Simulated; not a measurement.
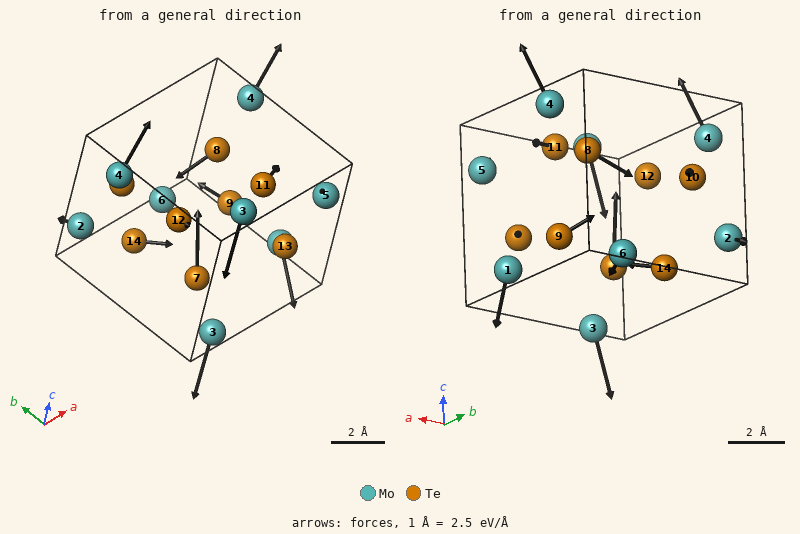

Spheres-only representation of a periodic structure, projected from two general directions. The simulation cell is drawn as a box. The arrows are the computed forces on the atoms.

System: Te₄Mo₃. Run with DFT, PAW plane waves, PBE and these settings: plane-wave cutoff 420 eV, k-grid 3×3×3, Fermi-Dirac smearing of 0.1 eV, no spin polarisation.

Has this structure been optimised to equilibrium?

No. The atoms still feel forces of up to about 5.8 eV/Å, far above a usual threshold of 0.01 to 0.03 eV/Å.

Origin: a known structure type with the cell strained and the atoms shaken on purpose; unrelaxed. It went into a calculation with the program.

Time and hardware: the run behind this (14 atoms in its input) took 1.8 min on 2 threads of Arm Neoverse N1, with a peak memory of 1.1 GiB. The host was shared with other jobs. The program was a development build.
